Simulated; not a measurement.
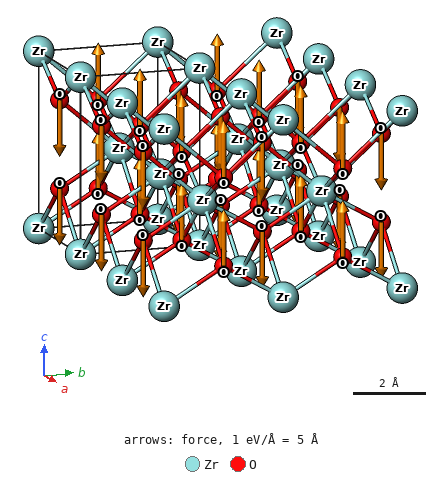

Starting geometry of a crystal of ZrO$_{2}$ (a generated structure, set up in P4_2/nmc) with the computed forces as orange arrows. A ball-and-stick model of the cell of the calculation, repeated 3 × 2 × 1 with one cell outlined, seen slightly off an axis.

Theory: DFT, PBE, plane-wave PAW, default files, scalar-relativistic, frozen cores. (plane-wave cutoff 420 eV; k-point mesh 8 × 8 × 6; occupations fermi dirac; smearing width 0.02 eV; no spin polarisation; potentials kind: paw, frozen_core: stored; atoms relaxed in a fixed cell; force threshold 0.02 eV/Å; at most 60 steps)

Question: Is this structure relaxed? If not, where do the atoms go?

Answer: It isn't relaxed: the largest force vector, on O atoms, is 0.33 eV/Å. The atoms end up moving mostly along the starting forces (cosine between the two patterns 1.00). After 3 geometry steps the energy has fallen by 6.6 meV per atom. Largest force component: 0.33 eV/Å at the start, 0.0004 eV/Å at the end. The largest moves, 0.066 Å, are those of O atoms. Zr stays in place. The cell stays as it was. Near-neighbour distances that change, for instance: O–Zr 2.323 → 2.281 Å, O–Zr 2.036 → 2.070 Å. Bond angles that change, for instance: Zr–O–Zr 119.8° → 116.7°, Zr–O–Zr 98.6° → 101.1°. The space group stays P4_2/nmc (No. 137). The run took 65 s on 1 thread of Intel(R) Xeon(R) Processor @ 2.50GHz (Skylake/Cascade Lake) (shared host), peak memory 0.43 GiB.
